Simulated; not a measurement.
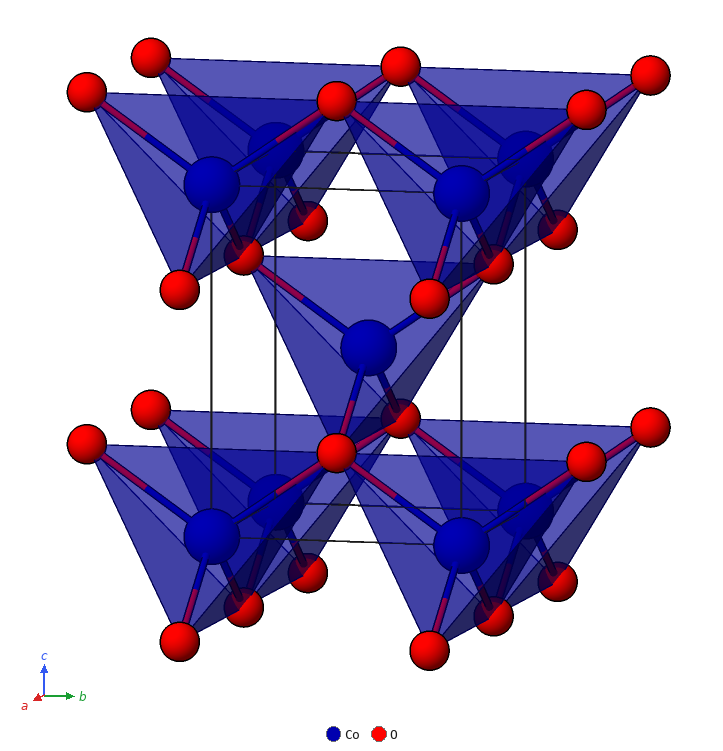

The structure above is drawn in polyhedral style and viewed slightly off an axis. The conventional unit cell is outlined; an atom on or near a face, edge or corner is repeated at each equivalent position. Some atoms of the next cells are drawn as well.

CoO, space group I-4m2 (No. 119), a = 3.204 Å, b = 3.204 Å, c = 4.416 Å, α = 90.00°, β = 90.00°, γ = 90.00°. The cell started as a structure type filled with these elements by a generator (whether the compound takes this form wasn't checked). Earlier steps of the study, as a rule a relaxation of our own, may have changed the cell and positions, so they can lie some per cent off the listed ones. A calculation with the program used it as input.

This one geometry was computed with an electronic-structure code (DFT, plane waves, PAW) at four levels of theory: LDA, PBE with spin-orbit coupling, r2SCAN and PBEsol.

Which level gives the highest pressure at this volume, and what does that say about its equilibrium volume?

Highest: r2SCAN (1.4 GPa), which points to the largest equilibrium volume. Lowest, with the smallest volume: LDA (-17.8 GPa). Levels within 0.5 GPa of each other can't be told apart.

How does the band gap change with the level of theory?

LDA: a metal; PBE with spin-orbit coupling: a metal; PBEsol: a metal; r2SCAN: a gap of 0.49 eV on the k-mesh.

Collect the results in a table.

| level | cutoff (eV) | k-mesh of the run's cell | gap (eV) | pressure (GPa) | absolute moment (μB/atom) |
| --- | --- | --- | --- | --- | --- |
| LDA | 420 | 12×12×6 | metal | -17.8 | 1.05 |
| PBE with spin-orbit coupling | 420 | 12×12×6 | metal | -0.1 | 1.16 |
| r2SCAN | 500 | 12×12×6 | 0.49 | 1.4 | 1.30 |
| PBEsol | 420 | 12×12×6 | metal | -9.4 | 1.12 |

Gaps are taken on the k-mesh or band path of each run.

Wall-clock times with 4 atoms in the input: PBEsol single point, 15 s; LDA single point, 19 s; r2SCAN single point, 55 s; PBE single point with spin-orbit coupling, 97 s. They ran on 2 threads of Arm Neoverse V2. Launch command: `dft run input.yaml --threads 2 --pin off --max-ram 2662MiB --backend cpu --events-out ev --progress --plain --runs-dir out`. Each time covers all that its run computed. The hosts were shared, so the times are rough. The program was a development build.
